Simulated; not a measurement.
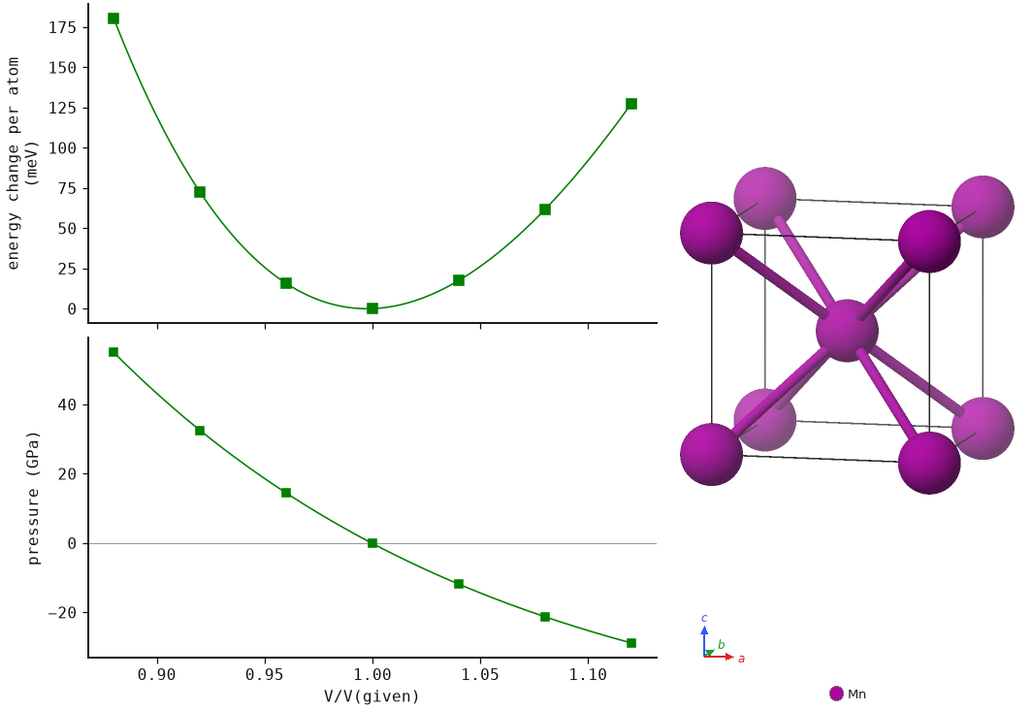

Computed with an electronic-structure code: plane-wave DFT, scalar-relativistic PAW made under PBE with cores redone for the functional, no dispersion; the given relaxed cell is scaled uniformly, energy at zero smearing counts from the unscaled cell, pressure at the given Fermi-Dirac smearing is positive in compression. Level: LDA, no spin polarisation.

| setting | value |
| --- | --- |
| wave cutoff | 420 eV |
| smearing width | 0.1 eV |
| k mesh | 18×18×18 |

Cell as given: a = 2.361 Å, b = 2.361 Å, c = 2.361 Å, α = 109.47°, β = 109.47°, γ = 109.47°; 1 atom.

**Figure.** Energy change per atom and pressure against V/V(given) for Mn, space group Im-3m (No. 229). The conventional cell is drawn beside the plot.

V(given) is 10.13 Å³/atom.

A third-order Birch–Murnaghan fit gives V0 = 10.11 Å³/atom, B0 = 330 GPa and B′ = 4.4. The energy change per atom is 181 meV at V/V(given) 0.88 and 127 meV at 1.12; the lowest computed point is at V/V(given) 1.00 (0 meV), and no other minimum shows. The pressure falls from 55.01 GPa at V/V(given) 0.88 to −28.83 GPa at 1.12, and changes sign near 1.00.

Limits of the calculation: held non-magnetic: a magnetic state may lie lower.

Input of one of the runs behind the figure:
```
crystal:
  lattice:
    - [-1.3448268388, 1.3448268388, 1.3448268388]
    - [1.3448268388, -1.3448268388, 1.3448268388]
    - [1.3448268388, 1.3448268388, -1.3448268388]
  atoms:
    - { symbol: Mn, position: [0.0, 0.0, 0.0] }
hamiltonian:
  xc: lda
  pseudopotentials:
    kind: paw
    paw:
      Mn: "pseudopotentials/Mn.paw"
basis:
  ecutwfc: 420
  fft_grid_basis: typed
kpoints:
  mp_grid: { grid: [18, 18, 18], shift: [0, 0, 0] }
magnetization:
  spin_polarized: false
scf:
  occupations: { method: fermi_dirac, width: 0.1 }
  lower_state_search: "off"
output:
  stress: true
```

Time and hardware: 7 timed runs behind this took 0.88 to 1.2 s of wall time each (median 0.94 s), on 2 threads (processor not recorded). The program was a development build.
